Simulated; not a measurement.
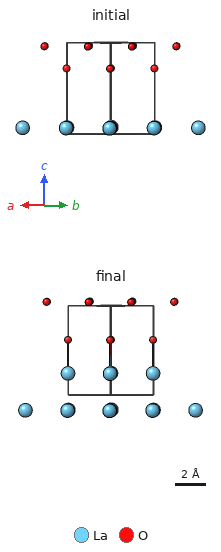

The structure of solid La2O3 (a generated structure, set up in P4mm) (coarse preliminary run) before (top) and after (bottom) a relaxation, at one scale.

A ball-and-stick model of the cell of the calculation, repeated 2 × 2 × 1 with one cell outlined, seen from a free direction.

Theory: DFT PBE, scalar-relativistic, plane waves, PAW. Set-up: plane-wave cutoff 420 eV; k-point mesh 4 × 4 × 4; occupations gaussian; smearing width 0.1 eV; no spin polarisation; cell and atoms relaxed; force threshold 0.04 eV/Å; at most 70 steps.

Describe what moved and what it gained.

Over 16 accepted moves (17 points after the start) the energy falls by 2061 meV per atom. Largest force component: 1.1 eV/Å at the start, 0.01 eV/Å at the end. The pressure goes from 30.34 to −0.29 GPa. The SCF was repeated once at an unchanged geometry on a basis and grid sized afresh for the cell, which shifted the energy by 2.3 meV per atom at most. The atom that moves furthest relative to the cell is a La atom (1.43 Å along −c). Largest moves by element: La 1.43 Å, O 0.60 Å. The drawn cell changes as follows: a = b 4.176 → 4.040 Å (−3.2 %), c 6.130 → 5.993 Å (−2.2 %); the volume changes by −8.5 %. Among the contacts that change: La–O 3.988 → 2.252 Å, La–O 2.142 → 3.741 Å, La–La 2.953 → 3.782 Å, La–O 2.187 → 2.399 Å. New bonds form: La–O (3.99 → 2.25 Å). Bonds break: La–O (2.14 → 3.74 Å). Bond angles that change, for instance: La–O–La 145.4° → 114.7°, O–La–O 145.4° → 114.7°, La–O–La 145.4° → 119.3°. The space group stays P4mm (No. 99). Cost: 76 s on 1 thread of Intel(R) Xeon(R) Platinum 8488C (Sapphire Rapids), with other jobs on the host, peak memory 0.42 GiB.
